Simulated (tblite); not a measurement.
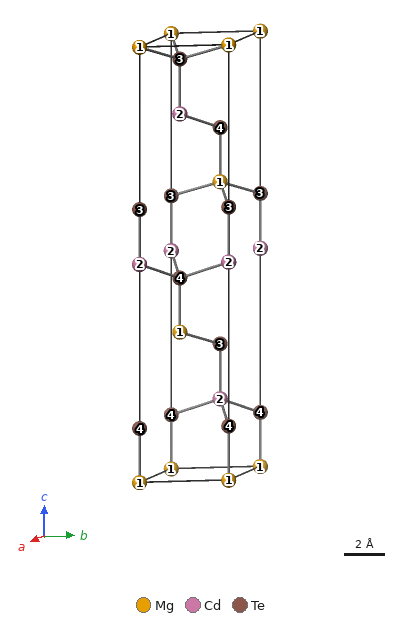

Fig. 1: The structure as given in the input (ball-and-stick view of the cell 3 times as large as that of the calculation, set on its symmetry axes, seen slightly off an axis; atoms are numbered from 1 in the order of the input). Near neighbours in the crystal (not all of them lie inside the picture): Mg has 4 Te at 2.80 Å; Cd has 4 Te at 2.84 Å; Te has 1 Cd at 2.84 Å and 3 Mg at 2.80 Å; Te has 3 Cd at 2.84 Å and 1 Mg at 2.80 Å.

**Run report: MgCdTe2, single-point calculation**

MgCdTe2 (R3m, 4 atoms in the cell), computed with GFN2-xTB tight binding on a periodic cluster of cells at the zone centre (tblite 0.8.0).

The structure was built on a prototype by a generator; it need not be a known phase. The geometry comes from this level: r2SCAN.

### The input
```python
import json
from ase import Atoms
from ase.build import make_supercell
from ase.units import Bohr, GPa, Hartree
from tblite.interface import Calculator

atoms = Atoms(['Mg', 'Cd', 'Te', 'Te'],
              cell=[[2.304685, 1.330611, 7.503171], [-2.304685, 1.330611, 7.503171], [-0.0, -2.661221, 7.503171]],
              scaled_positions=[[1.000827, 0.000827, 0.000827], [0.499469, 0.499469, 0.499469], [0.373319, 0.373319, 0.373319], [0.876385, 0.876385, 0.876385]],
              pbc=True)
cluster = make_supercell(atoms, [[0, 3, -3], [3, -3, 0], [-1, -1, -1]])
calc = Calculator('GFN2-xTB', cluster.numbers, cluster.positions / Bohr, lattice=cluster.cell[:] / Bohr, periodic=cluster.pbc)
calc.set('temperature', 0.02 / Hartree)
calc.set('max-iter', 150)
res = calc.singlepoint()
levels = res.get('orbital-energies') * Hartree
nv = round(res.get('orbital-occupations').sum() / 2)
cells = len(cluster) // len(atoms)
out = {'energy_per_cell': res.get('energy') * Hartree / cells, 'homo': levels[nv - 1], 'lumo': levels[nv],
       'stress': (-res.get('virial') * Hartree / cluster.get_volume() / GPa).tolist(), 'charges': res.get('charges')[:len(atoms)].tolist(), 'electrons': 2 * nv / cells}
json.dump(out, open('results.json', 'w'))
for key, value in out.items():
    print(key, value)
```

Machine: 1 thread of Arm Neoverse V2, 24 GiB of memory available, shared host.

Launch command:
```bash
python run.py
```

### Log
```
------------------------------------------------------------
  cycle        total energy    energy error   density error
------------------------------------------------------------
      1     -182.5916858986  -1.8305883E+02   5.3541066E-01
      2     -162.6928694534   1.9898816E+01   3.6109574E-01
      3     -163.0552793436  -3.6240989E-01   9.0151651E-01
      4     -162.4465796273   6.0869972E-01   8.3066311E-01
      5     -197.2842774647  -3.4837698E+01   4.2341503E-01
      6     -202.3077780235  -5.0235006E+00   2.0422276E-01
      7     -200.9772071533   1.3305709E+00   3.0870060E-01
      8     -201.1164979920  -1.3929084E-01   3.1742187E-01
      9     -201.2492600604  -1.3276207E-01   2.6613770E-01
     10     -202.4527253792  -1.2034653E+00   1.3680305E-01
     11     -202.9531477451  -5.0042237E-01   7.2182922E-02
     12     -203.1136369714  -1.6048923E-01   3.9701222E-02
     13     -203.2165005045  -1.0286353E-01   2.2280378E-02
     14     -203.2503261853  -3.3825681E-02   1.5936062E-02
     15     -203.2608105277  -1.0484342E-02   1.0887533E-02
     16     -203.2760167729  -1.5206245E-02   5.0243676E-03
     17     -203.2777234716  -1.7066986E-03   2.3656317E-03
     18     -203.2777555206  -3.2048978E-05   2.1124510E-03
     19     -203.2777651798  -9.6592523E-06   2.0079246E-03
     20     -203.2773298089   4.3537092E-04   1.7850784E-03
     21     -203.2778333187  -5.0350976E-04   7.6402147E-04
     22     -203.2778524281  -1.9109410E-05   6.7986379E-04
     23     -203.2778544965  -2.0683974E-06   4.3582292E-04
     24     -203.2778557534  -1.2569484E-06   8.6967185E-05
     25     -203.2778545627   1.1907392E-06   1.0297915E-04
     26     -203.2778554841  -9.2147351E-07   6.8493251E-05
     27     -203.2778556026  -1.1847035E-07   6.1534520E-05
     28     -203.2778557596  -1.5702469E-07   5.0341833E-05
     29     -203.2778560255  -2.6581330E-07   4.1033446E-05
     30     -203.2778560308  -5.3852318E-09   1.9886095E-05
------------------------------------------------------------

 total:                                  10.947 sec
energy_per_cell -204.86934113558752
homo -9.45942483236927
lumo -7.86093088182678
stress [[1.4500916709867997, -0.00012470935690448245, 1.5155714918865891e-06], [-0.00012470935690448868, 1.4499441255941872, 2.5347991172393867e-06], [1.5155714918023502e-06, 2.5347991171837527e-06, -0.17494849731686307]]
charges [0.37377846599190717, -0.1318957333792492, -0.13687747826470906, -0.10501320669907327]
electrons 16.0
```

### Results in brief

```tsv
quantity	value
outcome	converged
space group (tolerance 0.01 Å)	R3m (160)
electrons treated	16
total energy	−204.8693 eV
band gap	1.60 eV
pressure	0.91 GPa
wall time	11 s
peak memory	0.19 GiB
```
